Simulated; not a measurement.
A series of calculations on H

### Relaxation

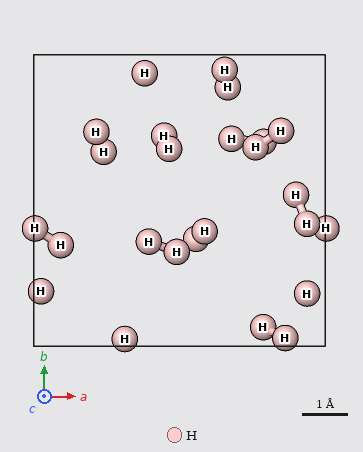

An amorphous cell of composition H, before the relaxation. A ball-and-stick model of the cell of the calculation, seen along the c axis.

The cell holds 12 H2. The run prepares the start of a later molecular dynamics calculation, from a guessed geometry.

Computed with DFT PBE, scalar-relativistic, plane waves, PAW.

The input:
```yaml
accuracy: low
crystal:
  lattice:
    - [6.603854, 0.0, 0.0]
    - [0.0, 6.603854, 0.0]
    - [0.0, 0.0, 6.603854]
  atoms:
    - { symbol: H, position: [0.8489068, 0.7389166, 0.8177309] }
    - { symbol: H, position: [0.7612928, 0.6827777, 0.777324] }
    - { symbol: H, position: [0.2155221, 0.7355715, 0.9447553] }
    - { symbol: H, position: [0.2400781, 0.6670656, 1.0293984] }
    - { symbol: H, position: [0.9002289, 0.5195889, 0.5081075] }
    - { symbol: H, position: [0.9384347, 0.4200317, 0.5411102] }
    - { symbol: H, position: [1.0253007, 0.1884703, 0.8855182] }
    - { symbol: H, position: [0.9384106, 0.1808605, 0.9551794] }
    - { symbol: H, position: [0.3810126, 0.9367307, 0.1174145] }
    - { symbol: H, position: [0.3127019, 1.0247917, 0.1111371] }
    - { symbol: H, position: [0.3954118, 0.3589287, 0.0481553] }
    - { symbol: H, position: [0.4910341, 0.3236184, 0.0026574] }
    - { symbol: H, position: [0.4648026, 0.6773045, 0.9049723] }
    - { symbol: H, position: [0.4477639, 0.7225596, 0.8043633] }
    - { symbol: H, position: [0.0930422, 0.3468495, 0.117273] }
    - { symbol: H, position: [0.004706, 0.4039995, 0.1545702] }
    - { symbol: H, position: [0.6553546, 0.9482896, 0.7395673] }
    - { symbol: H, position: [0.6661783, 0.888692, 0.6458044] }
    - { symbol: H, position: [0.6788304, 0.7116197, 0.3337051] }
    - { symbol: H, position: [0.7890532, 0.7013132, 0.3193799] }
    - { symbol: H, position: [0.8633655, 0.0281627, 0.5369341] }
    - { symbol: H, position: [0.7877253, 0.0652767, 0.463711] }
    - { symbol: H, position: [0.5866578, 0.3941139, 0.3825159] }
    - { symbol: H, position: [0.5572683, 0.3684658, 0.2779265] }
basis:
  ecutwfc: 420.0
kpoints:
  mp_grid: { grid: [1, 1, 1] }
hamiltonian:
  xc: pbe
scf:
  occupations: { method: fermi_dirac, width: 0.02 }
  lower_state_search: "off"
relax:
  f_tol: 0.3
  max_steps: 15
  adjacent_minimum: "off"
```

Command:
```bash
dft run input.yaml --threads 1 --pin off --max-ram 3072MiB --backend cpu --events-out ev --progress --plain --runs-dir out
```

Predict the outcome.

Answer. Over 8 accepted moves (9 points after the start) the energy falls by 2.092 eV per cell of the calculation. The largest force component goes from 0.89 to 0.084 eV/Å. 1 step only repeated the SCF at the same geometry. The forces were under the threshold at step 3 (counted from 0), but the run went on from there. The largest moves, 1.07 Å, are those of H17 and H18. H17 goes along [−1 1 0]. The lattice vectors keep their values. Among the contacts that change: H11–H12 0.737 → 0.751 Å.

Final geometry:

```
H
1.0
     6.60385    0.00000    0.00000
     0.00000    6.60385    0.00000
     0.00000    0.00000    6.60385
H
24
Direct
  0.86572 0.72004 0.88712
  0.75909 0.70645 0.85024
  0.18055 0.73470 0.97543
  0.15057 0.65200 0.04778
  0.94839 0.52106 0.58028
  0.98531 0.41372 0.58370
  0.04758 0.14400 0.81814
  0.97027 0.11803 0.89700
  0.40105 0.94091 0.17360
  0.34783 0.03877 0.19534
  0.39722 0.36811 0.97604
  0.48555 0.30202 0.94826
  0.44821 0.62577 0.78878
  0.45226 0.70837 0.71103
  0.06161 0.31927 0.15927
  0.00981 0.39670 0.22422
  0.54449 0.06618 0.73649
  0.58880 0.02956 0.63881
  0.67242 0.69712 0.30234
  0.77645 0.73804 0.28160
  0.95431 0.01795 0.46867
  0.88789 0.07704 0.39834
  0.57352 0.36156 0.44000
  0.53417 0.33662 0.33675
```

The end point in the same view:

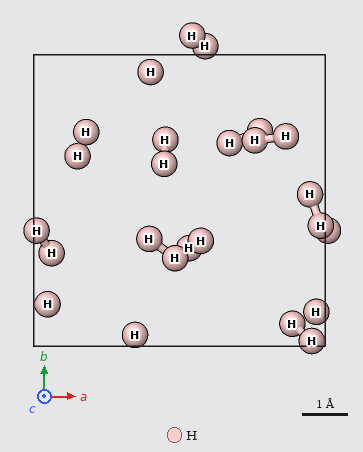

Limits of the set-up: the program's low-accuracy preset was used; the periodic images lie only 6.6 Å apart, so the values are limited by the cell's size.

### Dynamics

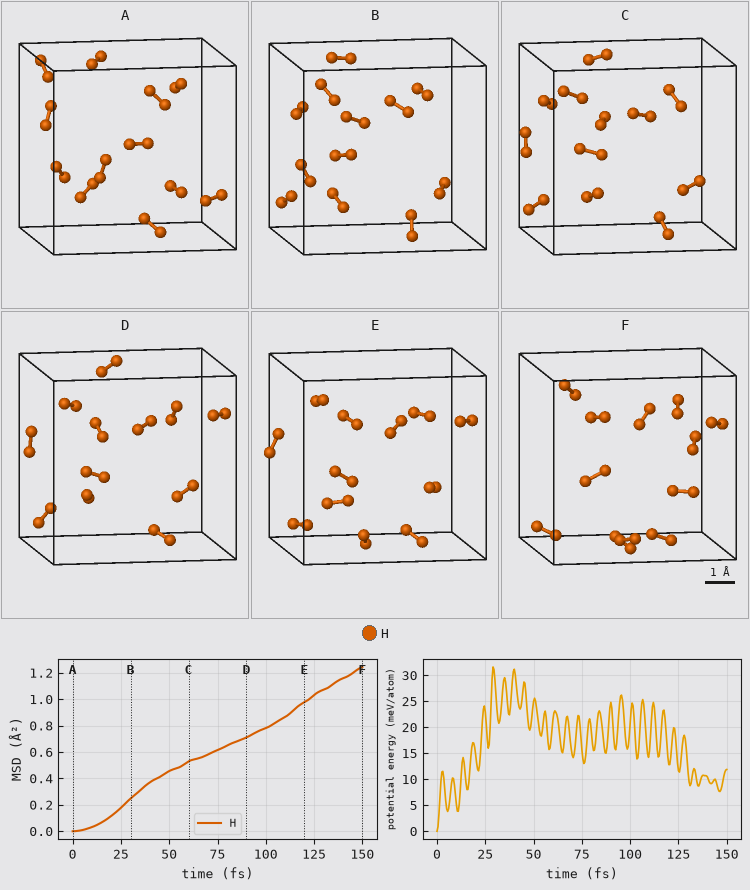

A Born-Oppenheimer molecular dynamics run of a periodic cell with 12 H2 at 0.139 g/cm³, 150 fs long. Frames (A at 0 fs, B at 30 fs, C at 60 fs, D at 90 fs, E at 120 fs, F at 150 fs) and the history of the run. Style: ball-and-stick. Shown: the simulation cell, slightly off an axis. Atoms that leave the cell re-enter on the other side.

Computed with DFT PBE, scalar-relativistic, plane waves, PAW. Set-up: plane-wave cutoff 420 eV; k-point mesh 1 × 1 × 1; Fermi-Dirac smearing 0.02 eV; low-accuracy preset; Langevin thermostat (NVT); set temperature 400 K; time step 0.5 fs; H given the mass 2.014 u; friction 0.02 per fs.

### What do the frames and curves show?

Root-mean-square distances from the starting positions over the second half, with the common drift of all atoms taken out: H 0.95 Å. The molecules turn and drift from their places. Over the second half the temperature averages 377 K (spread ±66 K). The potential energy still changes at the end, so equilibrium isn't shown. The potential energy in the second half lies on average 16.3 meV per atom above the first frame.

Limits of the set-up: the program's low-accuracy preset was used; masses were changed (H 2.014 u), which shifts the vibrations; the periodic images lie only 6.6 Å apart, so the values are limited by the cell's size.

Cost: 3.2 min on 1 thread of Arm Neoverse V1 (shared host), peak memory 0.28 GiB.

### Dynamics

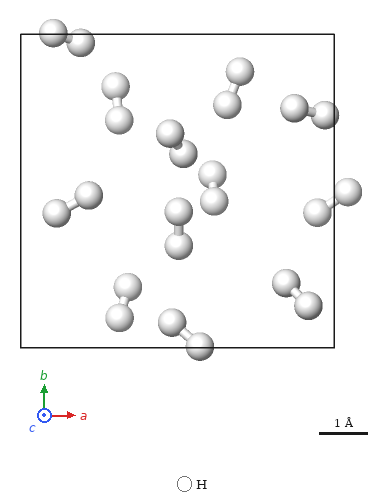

Starting frame of a dynamics run of a periodic cell with 12 H2 at 0.139 g/cm³. It starts from the last geometry of an earlier run, with fresh velocities. A ball-and-stick model of the simulation cell, seen along the c axis.

The calculation used an electronic-structure code, DFT PBE, scalar-relativistic, plane waves, PAW.

The input:
```yaml
accuracy: low
crystal:
  lattice:
    - [6.603854, 0.0, 0.0]
    - [0.0, 6.603854, 0.0]
    - [0.0, 0.0, 6.603854]
  atoms:
    - { symbol: H, position: [0.86909935, 0.76040622, 0.85921894] }
    - { symbol: H, position: [0.96644557, 0.73842681, 0.79951944] }
    - { symbol: H, position: [0.29834608, 0.82982898, 1.00687361] }
    - { symbol: H, position: [0.31004231, 0.7220888, 1.04541106] }
    - { symbol: H, position: [1.11082797, 0.42520052, 0.65895005] }
    - { symbol: H, position: [1.21311568, 0.48220918, 0.67482391] }
    - { symbol: H, position: [0.91374781, 0.13001628, 0.96401812] }
    - { symbol: H, position: [0.84283212, 0.20262117, 0.89719728] }
    - { symbol: H, position: [0.3378442, 1.18970264, 0.05785616] }
    - { symbol: H, position: [0.31133751, 1.09163134, 0.10513557] }
    - { symbol: H, position: [0.61311986, 0.46328496, 0.0865107] }
    - { symbol: H, position: [0.60757635, 0.5485819, 0.01633313] }
    - { symbol: H, position: [0.51495885, 0.61485504, 0.67599372] }
    - { symbol: H, position: [0.47229557, 0.67958079, 0.75399647] }
    - { symbol: H, position: [-0.05753925, 0.4273176, 0.11518542] }
    - { symbol: H, position: [0.0397582, 0.49306871, 0.13501759] }
    - { symbol: H, position: [0.47888641, 1.07662782, 0.66095797] }
    - { symbol: H, position: [0.56751159, 1.00009315, 0.68350001] }
    - { symbol: H, position: [0.65512523, 0.77124065, 0.33188478] }
    - { symbol: H, position: [0.6953516, 0.87726424, 0.32727265] }
    - { symbol: H, position: [1.0998389, 0.00012182, 0.53788776] }
    - { symbol: H, position: [1.18753315, -0.03109149, 0.48016492] }
    - { symbol: H, position: [0.50032853, 0.32182066, 0.37252247] }
    - { symbol: H, position: [0.50010666, 0.43035417, 0.42779688] }
basis:
  ecutwfc: 420.0
kpoints:
  mp_grid: { grid: [1, 1, 1] }
hamiltonian:
  xc: pbe
scf:
  occupations: { method: fermi_dirac, width: 0.002 }
  lower_state_search: "off"
md:
  timestep: 0.5
  n_steps: 200
  ensemble: nvt_langevin
  temperature: 400.0
  initial_velocities: maxwell_boltzmann
  seed: 669941
  friction: 0.005
  masses: [{ species: H, mass: 2.014 }]
```

Run as
```bash
dft run input.yaml --threads 1 --pin off --max-ram 3072MiB --backend cpu --events-out ev --progress --plain --runs-dir out
```

### What does the trajectory do?

The mean temperature in the second half is 353 K (standard deviation 21 K). The potential energy in the second half lies on average 1.5 meV per atom above the first frame. In the second half of the run the atoms are, in the root-mean-square, this far from where they began (common drift taken out): H 0.93 Å. The molecules turn and drift from their places.

Along the run (each row but the first and the last is the mean over the interval that it begins):

```
time (fs)  potential energy (meV/atom)  T (K)
      0.0                          0.0    383
     16.5                          1.1    369
     33.0                         -0.7    387
     49.5                          1.0    343
     66.0                          0.6    364
     82.5                          2.5    355
     99.0                          8.6    310
```

The paths of the atoms:

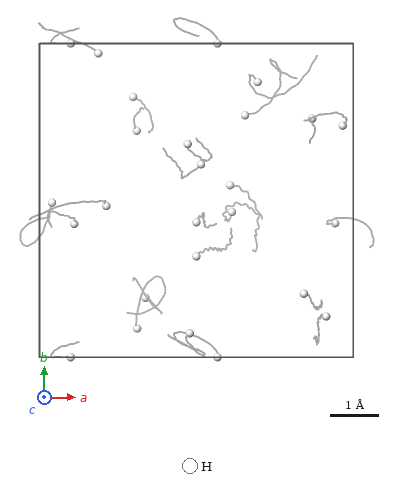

Limits of the set-up: the program's low-accuracy preset was used; masses were changed (H 2.014 u), which shifts the vibrations; the periodic images lie only 6.6 Å apart, so the values are limited by the cell's size.
